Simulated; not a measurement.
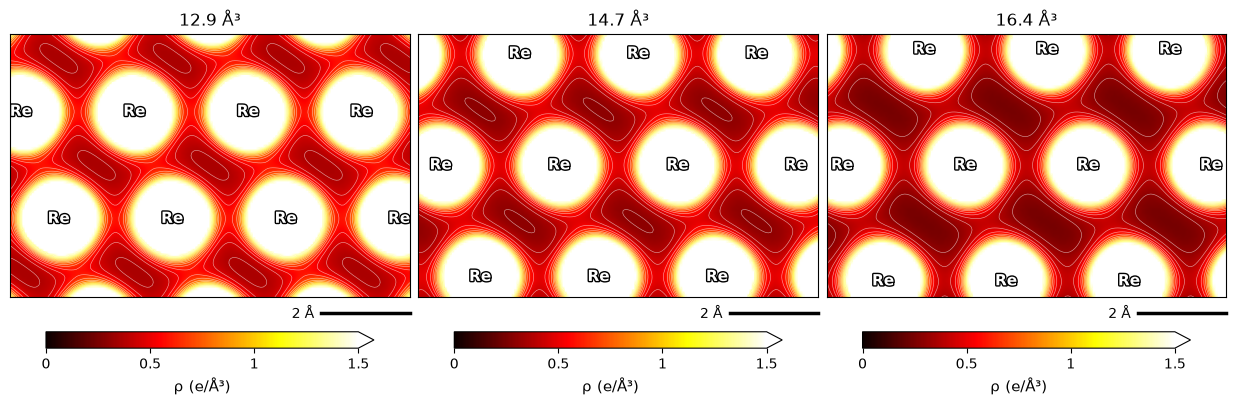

Re. The valence charge density (pseudo) of cells scaled evenly to different volumes (given per atom above each panel), on the (001) plane of each (indices in the axes of the cell below), at one length scale and on one colour scale.

A generated structure, not necessarily the stable one; computed without spin polarisation.

All numbers below come from an electronic-structure code, DFT, PBEsol, plane waves (420 eV) with PAW, scalar-relativistic.

The density is the valence pseudo-density of a PAW calculation; it isn't the true density close to the nuclei.

The largest cell:

```cif
data_structure
_symmetry_space_group_name_H-M 'P 1'
_symmetry_Int_Tables_number 1
_cell_length_a 2.7747
_cell_length_b 2.7747
_cell_length_c 2.7747
_cell_angle_alpha 109.471
_cell_angle_beta 109.471
_cell_angle_gamma 109.471
_cell_volume 16.45
loop_
_atom_site_label
_atom_site_type_symbol
_atom_site_fract_x
_atom_site_fract_y
_atom_site_fract_z
_atom_site_occupancy
Re1 Re 0.00000 0.00000 0.00000 1
```

| volume (Å³/atom) | Re–Re contact in the plane (Å) | ρ at its midpoint (e/Å³) | pressure (GPa) | 
| --- | --- | --- | --- |
| 12.92 | 2.560 | 0.584 | 65.2 | 
| 13.51 | 2.599 | ? | ? | 
| 14.68 | 2.672 | 0.490 | 0.3 | 
| 16.45 | 2.775 | 0.418 | −33.2 | 

**Estimate the missing row, and compare with the calculation.**

Over the known rows ln ρ falls by 1.56 per Å of Re–Re distance (a least-squares line), which gives 0.549 e/Å³ at 2.599 Å; the calculation gives 0.550 e/Å³. For the pressure, a straight line in volume between the neighbouring rows gives 43.4 GPa; the calculation gives 38.7, lower because pressure rises ever faster on compression.

Run times: 4 timed runs behind this (PBEsol equation of state) needed 1.4 to 1.6 s of wall time each, on 2 threads (processor not recorded). The program was a development build.
